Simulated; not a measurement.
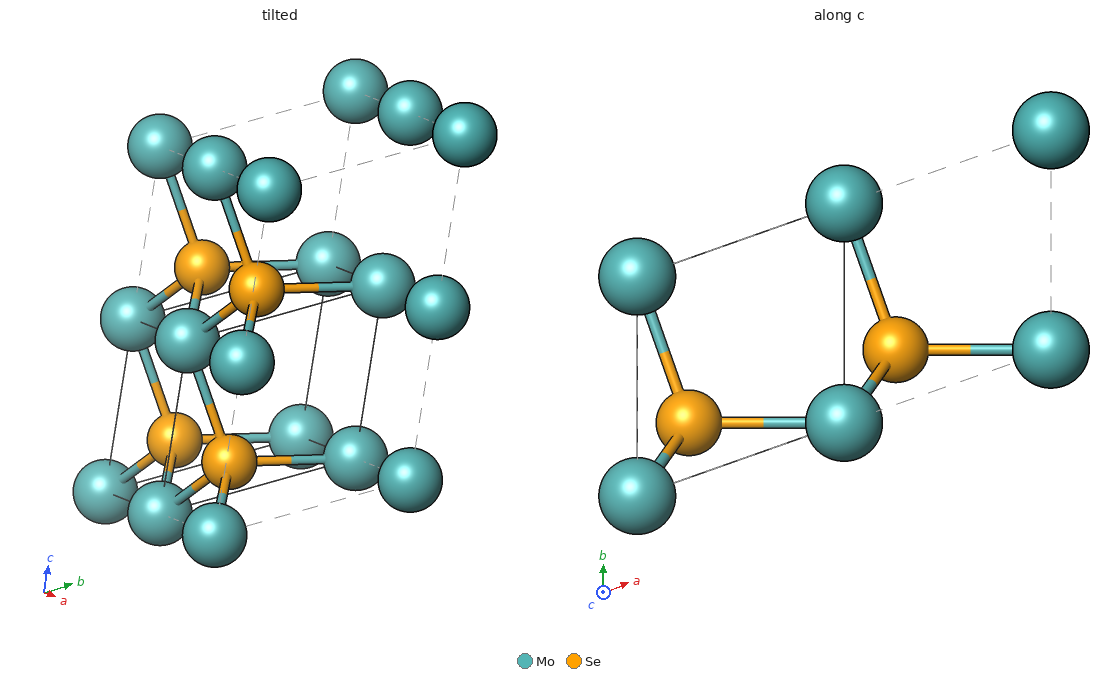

Figure: ball-and-stick view slightly off an axis and along the c axis. The structure is repeated 2×1×2 times; solid lines mark one simulation cell.

The program read this input:
```yaml
crystal:
  lattice:
    - [0.0, 2.840519146, 2.840519146]
    - [2.840519146, 0.0, 2.840519146]
    - [2.840519146, 2.840519146, 0.0]
  atoms:
    - { symbol: Mo, position: [0.0, 0.0, 0.0], spin: 0.5 }
    - { symbol: Se, position: [0.25, 0.25, 0.25] }
basis:
  ecutwfc: 420
  ecutrho_ratio: 4
kpoints:
  mp_grid: { grid: [10, 10, 10] }
hamiltonian:
  xc: pbe
scf:
  occupations: { method: gaussian, width: 0.05 }
output:
  forces: true
  stress: true
  eigenvalues: true
  populations: true
magnetization:
  spin_polarized: true
```
Run as:
```sh
dft run input.yaml --threads 2 --pin off --max-ram 2662MiB --backend cpu --events-out ev --progress --plain --runs-dir out
```

All computed values are from DFT PBE, scalar-relativistic, plane waves, PAW. Settings: plane waves to 420 eV, the zone sampled with 10×10×10 points, Gaussian smearing of 0.05 eV, collinear spins.

### What is the band gap, if any?

No gap: in this calculation bands cross the Fermi level.

### What is the pressure at this volume?

The computed pressure is -0.1 GPa, close to zero.

### Is there any magnetisation?

Yes: the net moment is 1.2 μB and the absolute magnetisation 1.2 μB for the cell drawn.

The cell started as a structure type filled with these elements by a generator (whether the compound takes this form wasn't checked). Earlier steps of the study, as a rule a relaxation of our own, may have changed the cell and positions, so they can lie some per cent off the listed ones. It went into a calculation with the program.

Time and hardware: the PBE single point behind this (2 atoms in its input) took 18 s on 2 threads of Arm Neoverse V2, with a peak memory of 0.38 GiB. The host was shared with other jobs. The program was a development build.
